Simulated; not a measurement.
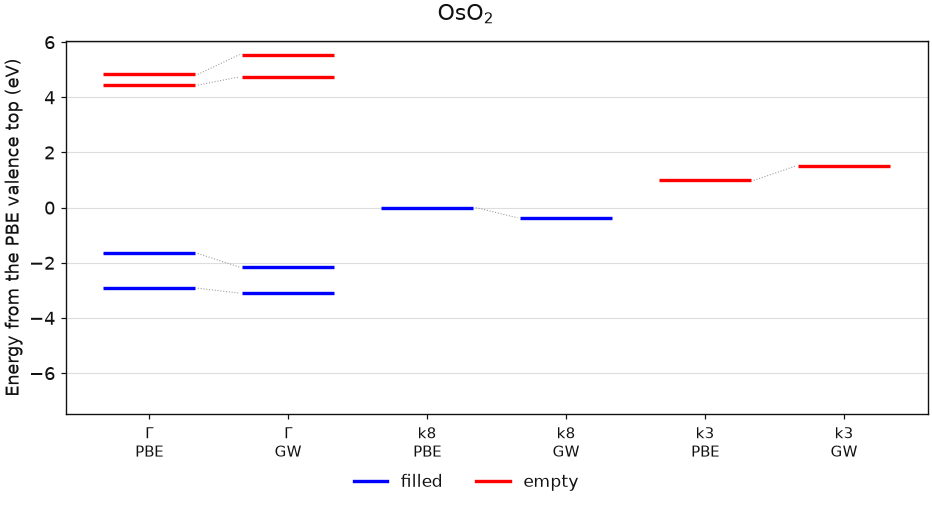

What does the plot show?

Kohn-Sham (PBE) and quasiparticle levels side by side at points of the k mesh; filled and empty levels have different colours. System: OsO2, space group Fm-3m, 3 atoms in the cell. unnamed-code-dev; G0W0@PBE, plasmon-pole screening, hand-made PAW set at its accurate level, no spin polarisation, 4×4×4 k mesh.

The gap on the mesh goes from 0.98 eV in PBE to 1.88 eV, an opening of 0.89 eV before rounding. The valence top moves by −0.37 eV and the conduction bottom by +0.52 eV.

These values hold for 184 empty bands and a screening cutoff of 200 eV on this mesh, not for the basis limit. Spin-orbit coupling is left out, which matters for Os.
